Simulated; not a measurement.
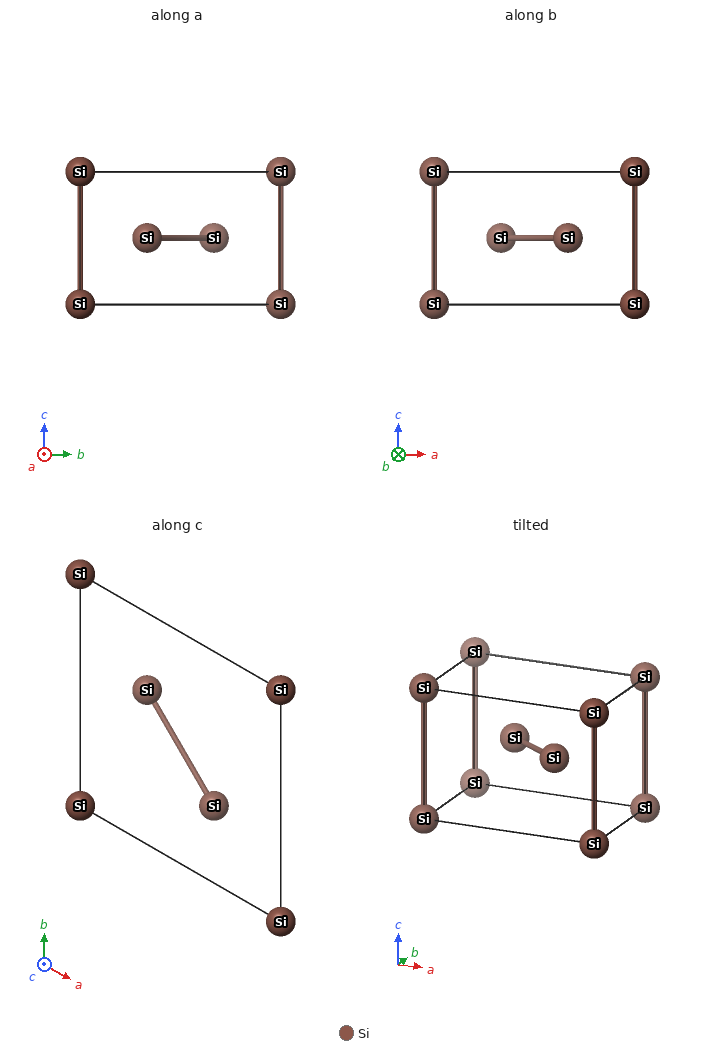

The image is a ball-and-stick drawing of a crystal, viewed along the a axis, along the b axis, along the c axis and slightly off an axis. One conventional unit cell is framed, with atoms on its boundary repeated.

Lattice parameters: a = 4.4744 Å, b = 4.4744 Å, c = 2.5622 Å, α = 90.000°, β = 90.000°, γ = 120.000°.

**Give the structure in the form of a CIF in P1 with every atom of the cell.**

```cif
data_structure
_symmetry_space_group_name_H-M 'P 1'
_symmetry_Int_Tables_number 1
_cell_length_a 4.4744
_cell_length_b 4.4744
_cell_length_c 2.5622
_cell_angle_alpha 90.000
_cell_angle_beta 90.000
_cell_angle_gamma 120.000
_cell_volume 44.42
loop_
_atom_site_label
_atom_site_type_symbol
_atom_site_fract_x
_atom_site_fract_y
_atom_site_fract_z
_atom_site_occupancy
Si1 Si 0.0000 0.0000 0.0000 1
Si2 Si 0.3333 0.6667 0.5000 1
Si3 Si 0.6667 0.3333 0.5000 1
```

Starting structure: a structure type filled with this element by a generator (whether the element takes this form wasn't checked). What is shown is the relaxed result from the program, DFT, PBE, plane waves (420 eV) with PAW, scalar-relativistic.

Timing: the PBE relaxation behind this (3 atoms in its input) took 33 s of wall time on one thread of Intel Xeon Platinum 8259CL (Skylake/Cascade Lake). Launch command: `dft run input.yaml --threads 1 --pin off --max-ram 3584MiB --backend cpu --events-out ev --progress --plain --runs-dir out`. The host was shared, so the time is rough. The program was a development build.
